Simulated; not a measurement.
A series of calculations on B32N31

**1. Relaxation**

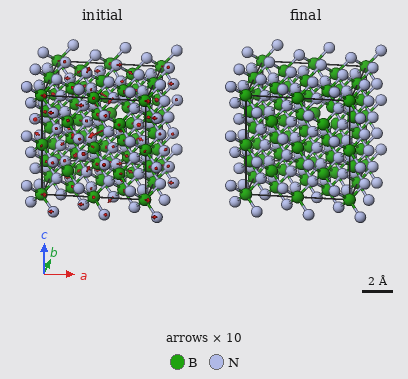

The structure of a defect cell of composition B$_{32}$N$_{31}$ (cell charge +1) before (left) and after (right) a relaxation, at one scale. The red arrows give the displacements, 10 times their true length.

Style: ball-and-stick. Shown: the cell of the calculation, from a free direction.

These are results of DFT, PBEsol, PAW, plane waves, not measurements. (plane-wave cutoff 420 eV; k-point mesh 1 × 1 × 1; mesh shifted by (0.25, 0.25, 0.25); no spin polarisation; atoms relaxed in a fixed cell; force threshold 0.03 eV/Å; at most 80 steps)

Describe what moved and what it gained.

Answer. The atom that moves furthest is a B atom (0.12 Å along [−3 −3 −1]). By element the largest moves are B 0.12 Å, N 0.06 Å. The lattice vectors keep their values. Near-neighbour distances that change, for instance: B–N 1.587 → 1.519 Å, B–N 1.627 → 1.561 Å, B–N 1.497 → 1.560 Å, B–N 1.531 → 1.588 Å. Among the angles between lasting bonds that change: B–N–B 111.9° → 106.1°, N–B–N 114.2° → 108.9°, B–N–B 111.5° → 106.4°. Over 4 geometry steps the energy falls by 1.746 eV per cell of the calculation. The largest force component goes from 2.9 to 0.013 eV/Å.

Limits of the set-up: the periodic images lie only 7.2 Å apart, so the values are limited by the cell's size; the cell is charged, on a uniform background, and energies carry no finite-size correction.

**2. Relaxation**

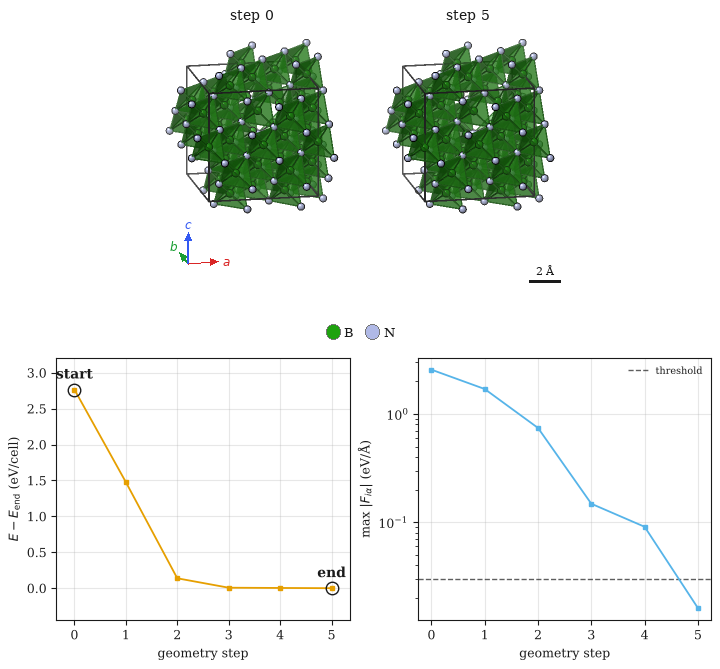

First and last geometry of a relaxation of a defect cell of composition B32N31 (cell charge +2), with the history of the run. A polyhedral model of the cell of the calculation (origin shifted), seen slightly off an axis.

These are results of DFT, PBEsol, PAW, plane waves, not measurements. Settings: plane-wave cutoff 420 eV; k-point mesh 1 × 1 × 1; mesh shifted by (0.25, 0.25, 0.25); collinear spin; atoms relaxed in a fixed cell; force threshold 0.03 eV/Å; at most 80 steps.

**Did the run converge, and what did it change?**

It converged. A B atom moves most: 0.27 Å along [−3 −3 −2]. Largest moves by element: B 0.27 Å, N 0.06 Å. The lattice vectors keep their values. Among the contacts that change: B–N 1.587 → 1.486 Å, B–N 1.569 → 1.495 Å, B–N 1.531 → 1.605 Å, B–N 1.618 → 1.550 Å. Among the angles between lasting bonds that change: B–N–B 111.9° → 101.3°, B–N–B 111.0° → 101.1°, N–B–N 107.7° → 116.8°. After 5 geometry steps the energy has fallen by 2.766 eV per cell of the calculation. Largest force component: 2.6 eV/Å at the start, 0.016 eV/Å at the end. The run took 4.1 s on 1 × NVIDIA GB200 with 8 threads of Arm Neoverse-V2, peak memory 1.6 GiB.

| step | E − E(0), meV/atom | largest force component, eV/Å |
| --- | --- | --- |
| 0 | 0.00 | 2.5662 |
| 1 | -20.46 | 1.7002 |
| 2 | -41.72 | 0.7426 |
| 3 | -43.80 | 0.1481 |
| 4 | -43.86 | 0.0907 |
| 5 | -43.91 | 0.0161 |

Limits of the set-up: the periodic images lie only 7.2 Å apart, so the values are limited by the cell's size; the cell is charged, on a uniform background, and energies carry no finite-size correction.

**3. Defect**

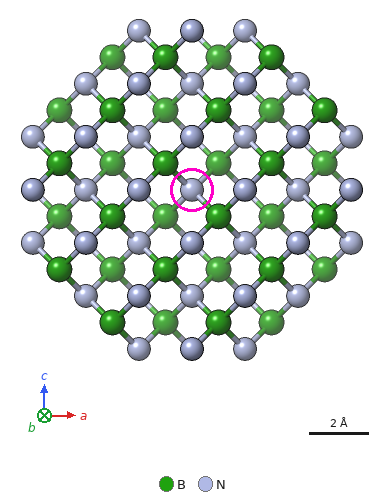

Perfect BN. Style: ball-and-stick. Shown: the atoms within 6.0 Å of one point, in a slice 5.0 Å thick across the line of sight, along the b axis.

Computed with an electronic-structure code, DFT, PBEsol, PAW, plane waves. Set-up: plane-wave cutoff 420 eV; k-point mesh 1 × 1 × 1; mesh shifted by (0.25, 0.25, 0.25); no spin polarisation. Fermi-Dirac smearing of 0.01 eV. A uniform background neutralises the charged cell. The axes drawn are those of the host's conventional cell.

A nitrogen atom is taken out (a vacancy) at the ringed place, in charge state +3. The supercell has 64 sites, and the atoms are relaxed at the host's cell.

Question: How do the neighbours respond?

Answer: Around the empty N site the host had 4 B at 1.56 Å; after relaxation the nearest atoms are 4 B at 1.90 to 1.91 Å. Of the host's atoms, a boron atom moves furthest from its site, by 0.35 Å.

The relaxed defect, seen from the same direction:

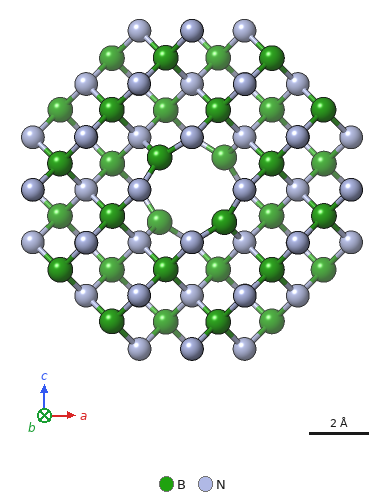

Limits of the set-up: the periodic images lie only 7.2 Å apart, so the values are limited by the cell's size; the cell is charged, on a uniform background, and energies carry no finite-size correction.

**4. Defect**

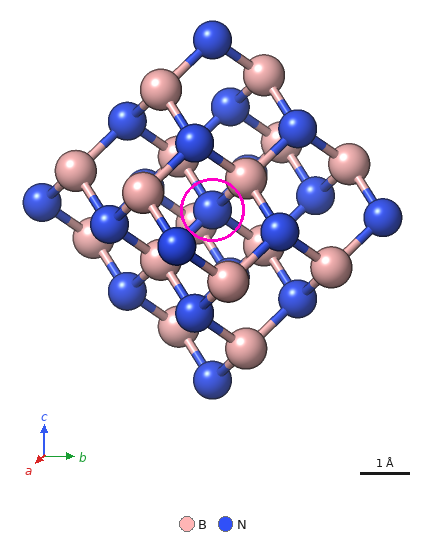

Perfect BN. The picture is a ball-and-stick view of the atoms within 3.8 Å of one point, seen slightly off an axis.

Level of theory: DFT, PBEsol, PAW, plane waves. (plane-wave cutoff 420 eV; k-point mesh 1 × 1 × 1; mesh shifted by (0.25, 0.25, 0.25); collinear spin) Fermi-Dirac smearing of 0.01 eV. The axes drawn are those of the host's conventional cell.

A nitrogen atom is taken out (a vacancy) at the ringed place, in charge state 0. The supercell has 64 sites, and the atoms are relaxed at the host's cell.

Predict the relaxed surroundings of the defect.

Answer. Around the empty N site the host had 4 B at 1.56 Å; after relaxation the nearest atoms are 4 B at 1.56 to 1.70 Å. Of the host's atoms, a boron atom moves furthest from its site, by 0.14 Å. The cell's net moment is 1.00 μB.

The relaxed defect, seen from the same direction:

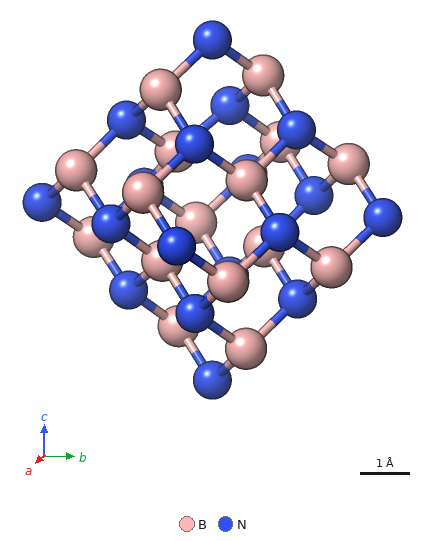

Limits of the set-up: the periodic images lie only 7.2 Å apart, so the values are limited by the cell's size.
